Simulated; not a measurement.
# Run report: Ge, single-point calculation

System: Ge (Fd-3m, 2 atoms in the cell).
Method: DFT, PBE with spin-orbit coupling, plane waves, PAW.

The structure was built on a prototype by a generator. The geometry comes from this level: r2SCAN. Figures and captions count atoms from 1; the log counts them from 0 in places.

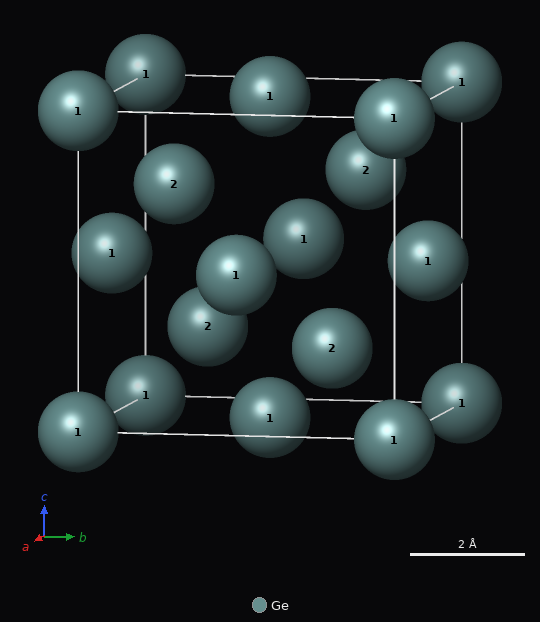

*The input geometry (spheres-only view of the cell 4 times as large as that of the calculation, set on its symmetry axes, seen slightly off an axis; atoms are numbered from 1 in the order of the input).*

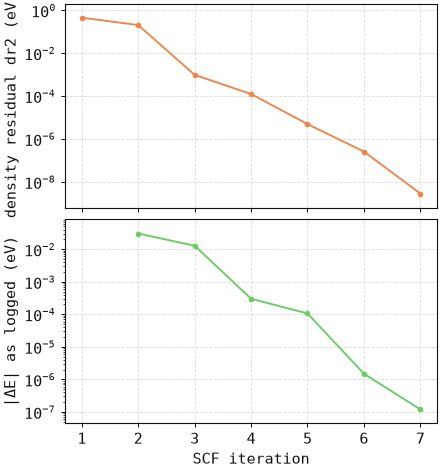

*Convergence of the self-consistent field: density residual dr2 and size of the energy change against the SCF iteration.*

The residual falls at every step.

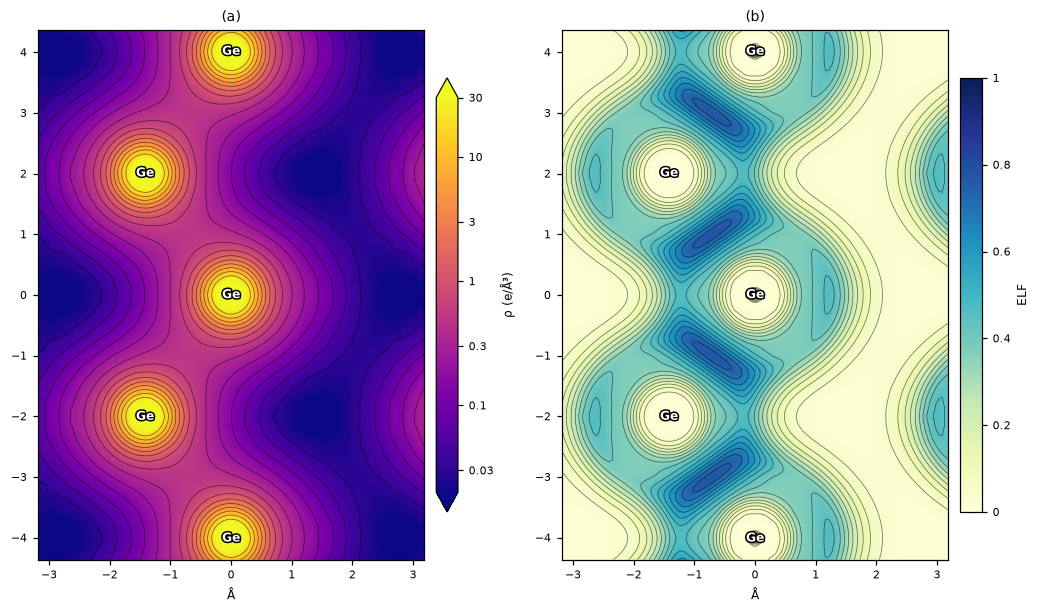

*(a) valence pseudo-density; (b) ELF on the (101) plane of the conventional cell.*

The plane passes through Ge nuclei. Away from the nuclei the density in this plane falls to 0.02 e/Å³ at its lowest. The plotted fields are those of the smooth pseudo-waves, so they aren't physical inside the PAW spheres.

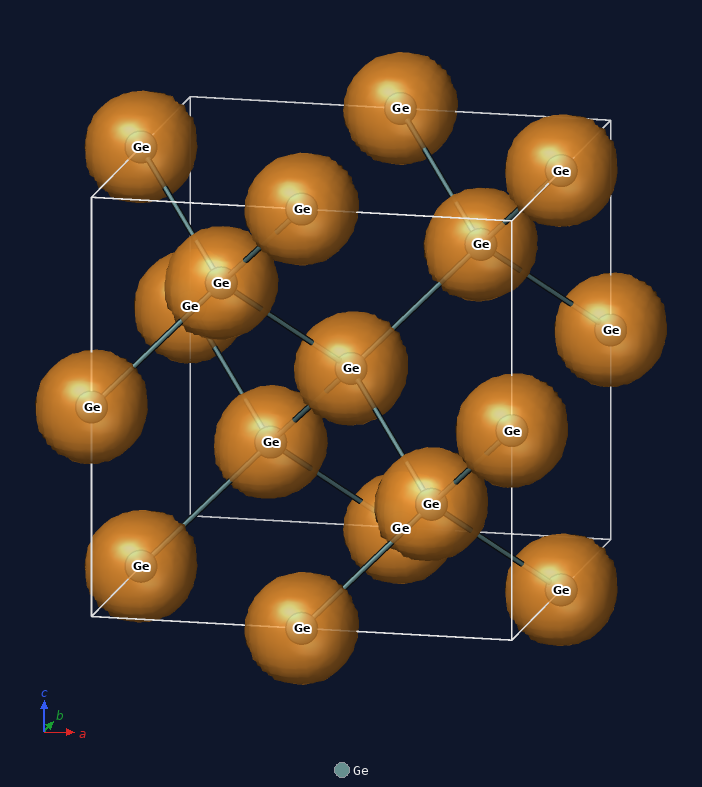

*Isosurface of the valence charge density (pseudo) at 1 e/Å³ (orange), seen slightly off an axis. Sticks mark near contacts. The outline is the cell set on symmetry axes.*

At this value the density breaks into separate islands; it holds about 70 % of the electrons treated as valence (semicore included). It is pinched off along the Ge–Ge (2.46 Å) contacts. On the grid the lowest density along these lines, outside the cores, is 0.5 e/Å³ (Ge–Ge, 2.46 Å).

The input that produced these results follows, with the program's output.

## The input
```yaml
crystal:
  lattice:
    - [0.0, 2.8368735119, 2.8368735119]
    - [2.8368735119, 0.0, 2.8368735119]
    - [2.8368735119, 2.8368735119, 0.0]
  atoms:
    - { symbol: Ge, position: [0.0, 0.0, 0.0] }
    - { symbol: Ge, position: [0.25, 0.25, 0.25] }
kpoints:
  mp_grid: { grid: [8, 8, 8] }
  band_path:
    path:
      - [0.0, 0.0, 0.0]
      - [0.5, 0.0, 0.5]
      - [0.625, 0.25, 0.625]
      - [0.375, 0.375, 0.75]
      - [0.5, 0.5, 0.5]
      - [0.5, 0.25, 0.75]
    npoints: 1
hamiltonian:
  xc: pbe
scf:
  occupations: { method: fermi_dirac, width: 0.02 }
  n_extra_bands: 8
magnetization:
  noncollinear: true
  spin_orbit: true
output:
  forces: true
  stress: true
  eigenvalues: true
  write_density: true
  write_potential: true
  elf: true
  volumetric_format: npy
```

Launched with:
```bash
dft run input.yaml --threads 4 --pin off --max-ram 7372MiB --backend cpu --events-out ev --progress --plain --runs-dir out
```

## What the program printed
```
scf.n_extra_bands = 8 over 28 filled bands (N_el = 28.0): the run solves 36 bands
Engine: dft, aarch64-unknown-linux-gnu
Pseudopotentials: kind: paw_fr
Pseudopotential: Ge, paw_fr, valence charge 14, recommended cutoff 420 eV (normal), Ge.paw#standard-fr
Functional definition: PBE
  parameter kappa = 0.804
  parameter beta = 0.06672455060314922
  exchange = pbe_x(kappa = kappa, mu = beta*pi^2/3)
  correlation = pbe_c(beta = beta)
non-collinear run that drives no moment, with spin-orbit: no starting moment large enough to seed its density (crystal.atoms[].spin), no starting occupations that ask for one, no magnetisation constraint and no magnetic field, so the semilocal B_xc is pinned to zero
Crystal: 2 atoms, lattice volume = 45.661 Å³
Basis set: ecut = 420 eV, 893 PW (Γ), exchange–correlation on 54×54×54 points (8 copies of the dense FFT grid, shifted against one another)
Bands: 36, of which v1, the nominal top of the filled ones, is band 28 counted from 1 (27 counted from 0)
Symmetry: 48 space group operations + 48 with time reversal
Magnetic group: BNS 227.129 (UNI 1631), of the structure as read, at distance tolerance 3.6e-5 Å
k-points: 29 of 512
Projection manifold: j_resolved (fully-relativistic pseudo-atomic orbitals)
Non-local potential: Ge, projectors of the file, l = 0: 2, l = 1: 4, l = 2: 6, l = 3: 2
PAW form: soft (Blöchl's): semilocal exchange-correlation on the pseudo side does not see the compensation charge
PAW one-centre angular grid: Ge, 590 points (default); XC on 64 Gauss nodes
Initial density: superposition of atomic densities (chi_scale 0.1, normalization cell)
Initial wavefunctions: pseudopotential atomic-orbital guess
Functional: x = pbe(κ = 0.804, μ = 0.2195149727645171), c = pbe(β = 0.06672455060314922)
SCF iter   1: F=—  HF=-8590.181454 eV  |F-HF|=—  |Δ(HF+E_count)|=         —  Δρ=3.41e-2  dr2=4.48e-1  dr2_m=0.00e0 (ungated)  ethr=3.10e-3  |M|=0.00e0 ∫|m|=0.00e0 μB  |m|>n=0.0e0 m-floor=0.0e0 τ_xc=0.0e0  β_m=0.30  ⟨swp⟩=7.0  Hψ=2468  notcnv=0
preconditioner: auto → none  [insulator: Δε(μ)=0.207 eV  Ē_g=23.326 eV  σ=0.020 eV  W_gap=0.51  n_scr=14 (ndim 8)  ℏωp=29.1 eV  f_vac=0.000  D(μ)=0.10/eV (n_scr^D=0)  ε∞_Penn≈2.6]
SCF iter   2: F=—  HF=-8590.151124 eV  |F-HF|=—  |Δ(HF+E_count)|=   3.03e-2  Δρ=2.35e-2  dr2=2.02e-1  dr2_m=0.00e0 (ungated)  ethr=1.60e-3  |M|=0.00e0 ∫|m|=0.00e0 μB  |m|>n=0.0e0 m-floor=0.0e0 τ_xc=0.0e0  β_m=0.61  ⟨swp⟩=1.0  Hψ=638  notcnv=0  defer=12
SCF iter   3: F=—  HF=-8590.138286 eV  |F-HF|=—  |Δ(HF+E_count)|=   1.28e-2  Δρ=2.72e-3  dr2=9.61e-4  dr2_m=0.00e0 (ungated)  ethr=7.20e-4  |M|=0.00e0 ∫|m|=0.00e0 μB  |m|>n=0.0e0 m-floor=0.0e0 τ_xc=0.0e0  β_m=0.68  ⟨swp⟩=2.8  Hψ=658  notcnv=0  defer=78
SCF iter   4: F=—  HF=-8590.137986 eV  |F-HF|=—  |Δ(HF+E_count)|=   3.00e-4  Δρ=5.70e-4  dr2=1.23e-4  dr2_m=0.00e0 (ungated)  ethr=3.43e-6  |M|=0.00e0 ∫|m|=0.00e0 μB  |m|>n=0.0e0 m-floor=0.0e0 τ_xc=0.0e0  β_m=0.62  ⟨swp⟩=2.0  Hψ=956  notcnv=0  defer=88
SCF iter   5: F=—  HF=-8590.137881 eV  |F-HF|=—  |Δ(HF+E_count)|=   1.06e-4  Δρ=1.19e-4  dr2=4.88e-6  dr2_m=0.00e0 (ungated)  ethr=4.41e-7  |M|=0.00e0 ∫|m|=0.00e0 μB  |m|>n=0.0e0 m-floor=0.0e0 τ_xc=0.0e0  β_m=0.76  ⟨swp⟩=2.0  Hψ=885  notcnv=0  defer=88
SCF iter   6: F=—  HF=-8590.137882 eV  |F-HF|=—  |Δ(HF+E_count)|=   1.49e-6  Δρ=3.15e-5  dr2=2.54e-7  dr2_m=0.00e0 (ungated)  ethr=1.74e-8  |M|=0.00e0 ∫|m|=0.00e0 μB  |m|>n=0.0e0 m-floor=0.0e0 τ_xc=0.0e0  β_m=0.88  ⟨swp⟩=2.0  Hψ=888  notcnv=0  defer=88
SCF iter   7: F=-8590.137882 eV  HF=-8590.137882 eV  |F-HF|=4.80e-9  |Δ(HF+E_count)|=   1.19e-7  Δρ=3.62e-6  dr2=2.81e-9  dr2_m=0.00e0 (ungated)  ethr=3.57e-10  |M|=0.00e0 ∫|m|=0.00e0 μB  |m|>n=0.0e0 m-floor=0.0e0 τ_xc=0.0e0  ⟨swp⟩=12.5  Hψ=3371  notcnv=0
SCF 1 converged in 7 iterations: F = -8590.137882 eV  dr2 = 2.81e-9
  greatest PAW one-centre occupation: 0.998 electrons in one spin orbital (limit 2), on the Ge atom at site 0 (counted from 0), in its partial waves of l = 2
NSCF: frozen V_eff on 6 k-points
SCF converged after 7 iterations
Magnetization: |M| = 0.0000 μB,  M = (+0.0000, +0.0000, +0.0000) μB
Absolute magnetization: 0.0000 μB (∫|m|)
  site 0: m = (+0.0000, +0.0000, +0.0000) μB, |m| = 0.0000 μB  (R = 1.01 Å)
  site 1: m = (+0.0000, +0.0000, +0.0000) μB, |m| = 0.0000 μB  (R = 1.01 Å)
Free energy (F): -8590.137882 eV
Harris-Foulkes:  -8590.137882 eV  (|F-HF|=4.80e-9)
Internal energy: -8590.137725 eV  (E = F + TS)
E sigma→0 (E₀):  -8590.137803 eV
Entropy (-TS):   -0.000157 eV (-0.079 meV/atom)
Fermi energy:    8.556929 eV
--- Per-component energies (eV) ---
  E_band       = -300.906913
  E_kinetic    = 223.058788
  E_local      = -4953.138177  (includes V_loc(G=0)·N_el)
  E_nonlocal   = 837.486945
  E_hartree    = 2173.640165
  E_xc         = -151.207144
  E_vxc        = -129.300766  (∫ρ·V_xc dr)
  E_paw        = -4040.387583  (= ΣΔE_a)
  E_vpaw       = -626.290652  (= ΣTr[D̂ρ^β])
  E_aug_tail   = 0.000815  (compensation charges beyond the density's cutoff)
  E_ewald      = -2679.591534
  E_smearing   = -0.000157  (= −TS)
  E_closure    = -0.000000  (closes the sum)
  Σ components = -8590.137882   (vs F -8590.137882, Δ=0.00e0)
--- Forces (eV/Å), atoms counted from 1 ---
  atom   1  Ge    -0.00000000    -0.00000000    -0.00000000
  atom   2  Ge    -0.00000000    -0.00000000    -0.00000000
  max |Σ_I F_I| component: 7.86e-17 eV/Å
--- Stress (GPa, compression-positive) ---
        3.029493      -0.000000       0.000000
       -0.000000       3.029493       0.000000
       -0.000000       0.000000       3.029493
  P = ⅓ Tr σ = 3.0295 GPa (30.295 kbar)
--- Band table (eV; the first three rows and the last of 29) ---
  k-point 0: bands = ["-16.5884", "-16.5884", "-16.5884", "-16.5884", "-16.5268", "-16.5268", "-16.5268", "-16.5268", "-16.0875", "-16.0875", "-15.9493", "-15.9493", "-15.9493", "-15.9493", "-15.9083", "-15.9083", "-15.9083", "-15.9083", "-15.8410", "-15.8410", "-4.2414", "-4.2414", "8.2701", "8.2701", "8.4220", "8.4220", "8.5629", "8.5629", "8.5629", "8.5629", "10.8686", "10.8686", "11.0811", "11.0811", "11.0811", "11.0811"]
  k-point 1: bands = ["-16.5897", "-16.5897", "-16.5858", "-16.5858", "-16.5292", "-16.5292", "-16.5249", "-16.5249", "-16.0812", "-16.0812", "-15.9606", "-15.9606", "-15.9548", "-15.9548", "-15.9020", "-15.9020", "-15.8999", "-15.8999", "-15.8436", "-15.8436", "-4.0526", "-4.0526", "6.0972", "6.0972", "8.0379", "8.0379", "8.2284", "8.2284", "9.4641", "9.4641", "11.3827", "11.3827", "11.5275", "11.5275", "11.9295", "11.9295"]
  k-point 2: bands = ["-16.5922", "-16.5922", "-16.5789", "-16.5789", "-16.5355", "-16.5355", "-16.5208", "-16.5208", "-16.0648", "-16.0648", "-15.9813", "-15.9813", "-15.9643", "-15.9643", "-15.8904", "-15.8904", "-15.8870", "-15.8870", "-15.8504", "-15.8504", "-3.5051", "-3.5051", "3.7601", "3.7601", "7.4973", "7.4973", "7.6836", "7.6836", "9.1072", "9.1072", "12.0150", "12.0150", "12.1505", "12.1505", "14.0521", "14.0521"]
  k-point 28: bands = ["-16.5925", "-16.5925", "-16.5763", "-16.5763", "-16.5409", "-16.5409", "-16.5111", "-16.5111", "-16.0333", "-16.0333", "-15.9926", "-15.9926", "-15.9592", "-15.9592", "-15.9478", "-15.9478", "-15.8682", "-15.8682", "-15.8297", "-15.8297", "-0.3033", "-0.3033", "-0.2796", "-0.2796", "4.5645", "4.5645", "4.6393", "4.6393", "12.6793", "12.6793", "12.8154", "12.8154", "13.1758", "13.1758", "13.1829", "13.1829"]
```

## File rho_z.tsv
```
# z_ang	rho[e/angstrom^3]	m_x[e/angstrom^3]	m_y[e/angstrom^3]	m_z[e/angstrom^3]	m_norm[e/angstrom^3]
# format = dft-planar-average/11
# lattice	0.000000000	2.836873512	2.836873512
# lattice	2.836873512	0.000000000	2.836873512
# lattice	2.836873512	2.836873512	0.000000000
# sites	2
# site	32	0.000000000	0.000000000	0.000000000
# site	32	1.418436756	1.418436756	1.418436756
0.000000	1.463233e0	0.000000e0	0.000000e0	0.000000e0	0.000000e0
0.148591	1.331780e0	0.000000e0	0.000000e0	0.000000e0	0.000000e0
0.297181	1.023712e0	0.000000e0	0.000000e0	0.000000e0	0.000000e0
0.445772	8.141268e-1	0.000000e0	0.000000e0	0.000000e0	0.000000e0
0.594362	8.464012e-1	0.000000e0	0.000000e0	0.000000e0	0.000000e0
0.742953	1.101077e0	0.000000e0	0.000000e0	0.000000e0	0.000000e0
0.891543	1.391986e0	0.000000e0	0.000000e0	0.000000e0	0.000000e0
1.040134	1.443059e0	0.000000e0	0.000000e0	0.000000e0	0.000000e0
1.188724	1.168342e0	0.000000e0	0.000000e0	0.000000e0	0.000000e0
1.337315	7.661599e-1	0.000000e0	0.000000e0	0.000000e0	0.000000e0
1.485906	4.547986e-1	0.000000e0	0.000000e0	0.000000e0	0.000000e0
1.634496	2.814368e-1	0.000000e0	0.000000e0	0.000000e0	0.000000e0
1.783087	1.956189e-1	0.000000e0	0.000000e0	0.000000e0	0.000000e0
1.931677	1.512204e-1	0.000000e0	0.000000e0	0.000000e0	0.000000e0
2.080268	1.260419e-1	0.000000e0	0.000000e0	0.000000e0	0.000000e0
2.228858	1.117580e-1	0.000000e0	0.000000e0	0.000000e0	0.000000e0
2.377449	1.041138e-1	0.000000e0	0.000000e0	0.000000e0	0.000000e0
2.526039	1.018962e-1	0.000000e0	0.000000e0	0.000000e0	0.000000e0
2.674630	1.055349e-1	0.000000e0	0.000000e0	0.000000e0	0.000000e0
2.823221	1.145738e-1	0.000000e0	0.000000e0	0.000000e0	0.000000e0
2.971811	1.311083e-1	0.000000e0	0.000000e0	0.000000e0	0.000000e0
3.120402	1.599849e-1	0.000000e0	0.000000e0	0.000000e0	0.000000e0
3.268992	2.118427e-1	0.000000e0	0.000000e0	0.000000e0	0.000000e0
3.417583	3.142302e-1	0.000000e0	0.000000e0	0.000000e0	0.000000e0
3.566173	5.187554e-1	0.000000e0	0.000000e0	0.000000e0	0.000000e0
3.714764	8.641183e-1	0.000000e0	0.000000e0	0.000000e0	0.000000e0
3.863354	1.259718e0	0.000000e0	0.000000e0	0.000000e0	0.000000e0
```

## File v_z.tsv
```
# z_ang	v_es[eV]	v_tot[eV]	b_x[eV]	b_y[eV]	b_z[eV]
# format = dft-planar-average/11
# xc	pbe
# density_cutoff_ev	1680
# datasets	Ge=:simpson_from_first_knot:soft
# lattice	0.000000000	2.836873512	2.836873512
# lattice	2.836873512	0.000000000	2.836873512
# lattice	2.836873512	2.836873512	0.000000000
# sites	2
# site	32	0.000000000	0.000000000	0.000000000
# site	32	1.418436756	1.418436756	1.418436756
0.000000	5.597792e-1	-1.054343e1	0.000000e0	0.000000e0	0.000000e0
0.148591	-3.481387e-1	-1.175479e1	0.000000e0	0.000000e0	0.000000e0
0.297181	-9.662725e-1	-1.259142e1	0.000000e0	0.000000e0	0.000000e0
0.445772	-1.242413e0	-1.299014e1	0.000000e0	0.000000e0	0.000000e0
0.594362	-1.204047e0	-1.293294e1	0.000000e0	0.000000e0	0.000000e0
0.742953	-8.440327e-1	-1.242194e1	0.000000e0	0.000000e0	0.000000e0
0.891543	-1.431782e-1	-1.148289e1	0.000000e0	0.000000e0	0.000000e0
1.040134	8.133400e-1	-1.019766e1	0.000000e0	0.000000e0	0.000000e0
1.188724	1.856378e0	-8.719145e0	0.000000e0	0.000000e0	0.000000e0
1.337315	2.931765e0	-7.119338e0	0.000000e0	0.000000e0	0.000000e0
1.485906	4.091732e0	-5.354623e0	0.000000e0	0.000000e0	0.000000e0
1.634496	5.331981e0	-3.458206e0	0.000000e0	0.000000e0	0.000000e0
1.783087	6.632504e0	-1.542964e0	0.000000e0	0.000000e0	0.000000e0
1.931677	7.929381e0	2.580011e-1	0.000000e0	0.000000e0	0.000000e0
2.080268	9.049114e0	1.763846e0	0.000000e0	0.000000e0	0.000000e0
2.228858	9.805664e0	2.788729e0	0.000000e0	0.000000e0	0.000000e0
2.377449	1.019547e1	3.330621e0	0.000000e0	0.000000e0	0.000000e0
2.526039	1.029763e1	3.474014e0	0.000000e0	0.000000e0	0.000000e0
2.674630	1.012695e1	3.234597e0	0.000000e0	0.000000e0	0.000000e0
2.823221	9.654341e0	2.581458e0	0.000000e0	0.000000e0	0.000000e0
2.971811	8.798002e0	1.427117e0	0.000000e0	0.000000e0	0.000000e0
3.120402	7.613227e0	-1.729045e-1	0.000000e0	0.000000e0	0.000000e0
3.268992	6.303474e0	-2.016643e0	0.000000e0	0.000000e0	0.000000e0
3.417583	5.015576e0	-3.938938e0	0.000000e0	0.000000e0	0.000000e0
3.566173	3.793140e0	-5.811600e0	0.000000e0	0.000000e0	0.000000e0
3.714764	2.656574e0	-7.533129e0	0.000000e0	0.000000e0	0.000000e0
3.863354	1.593893e0	-9.099761e0	0.000000e0	0.000000e0	0.000000e0
```

## Summary

```tsv
quantity	value
outcome	converged
space group (tolerance 0.01 Å)	Fd-3m (227)
electrons treated	28
free energy	−8590.1379 eV
Fermi energy	8.557 eV
band gap	none (metallic)
net moment of the cell	0.00 μB
integrated absolute moment	0.00 μB
pressure	3.03 GPa
largest force (length of the vector)	under 0.001 eV/Å
hardware	4 threads of Arm Neoverse V1, 24 GiB of memory available, shared host
wall time	4.1 s (CPU time 14 s)
peak memory	0.49 GiB
```
